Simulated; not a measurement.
Input

```
crystal:
  lattice:
    - [0.0, 1.9744093789, 1.9744093789]
    - [1.9744093789, 0.0, 1.9744093789]
    - [1.9744093789, 1.9744093789, 0.0]
  atoms:
    - { symbol: B, position: [0.125, 0.125, 0.125] }
    - { symbol: B, position: [0.875, 0.875, 0.875] }
hamiltonian:
  xc: lda
  pseudopotentials:
    kind: paw
    paw:
      B: "pseudopotentials/B.paw"
basis:
  ecutwfc: 420
  fft_grid_basis: typed
kpoints:
  mp_grid: { grid: [15, 15, 15], shift: [0, 0, 0] }
magnetization:
  spin_polarized: false
scf:
  occupations: { method: fermi_dirac, width: 0.1 }
  lower_state_search: "off"
output:
  stress: true
  write_density: true
  write_potential: true
  elf: true
  volumetric_format: npy
```

Below, planes, directions and counts refer to the conventional cell (a = 3.95 Å, b = 3.95 Å, c = 3.95 Å, α = 90.00°, β = 90.00°, γ = 90.00°).

Space group Fd-3m; set up as B, diamond; a generated structure, not necessarily the stable one; changed on purpose from its base cell (volume × 0.96); computed pressure about 8 GPa in this cell.

Level of theory: DFT, LDA (PW92), plane waves (420 eV) with PAW, scalar-relativistic.

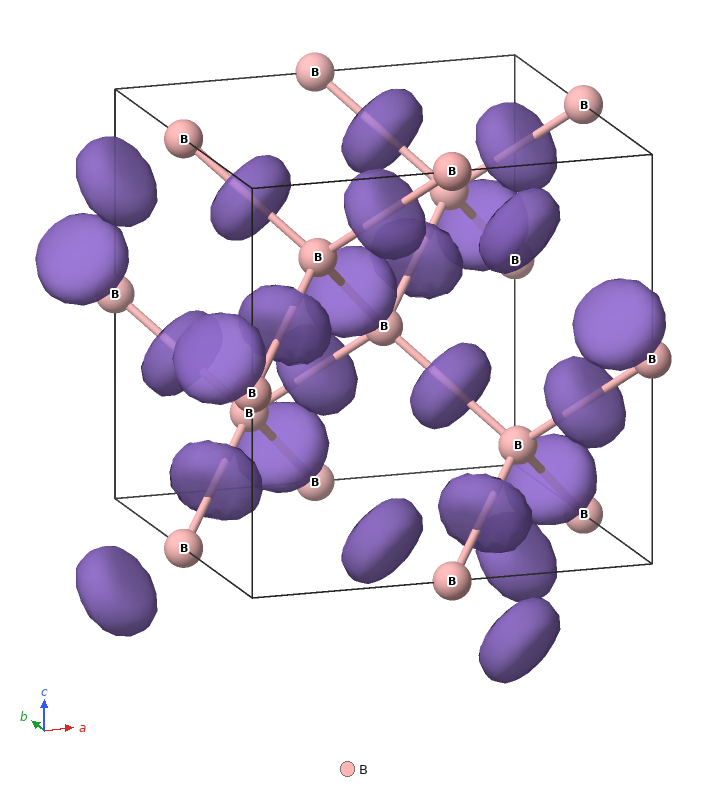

B. Isosurface of the ELF at 0.8 (purple), seen slightly off an axis. Core shells and regions of very low density are left out. Sticks mark near contacts.

> Describe the localisation domains.

The surface consists of 16 regions between bonded B–B atoms, counted in one cell of 8 atoms. Regions shared between cells count once.

Values along some short contacts:
B–B (1.71 Å): the ELF peaks at about 0.90 between the atoms.

> Does the calculation give a band gap?

It is gapless in this calculation (a metal or semimetal).

The run behind this (2 atoms in its input) took 0.57 s on 2 threads (processor not recorded). The program was a development build.
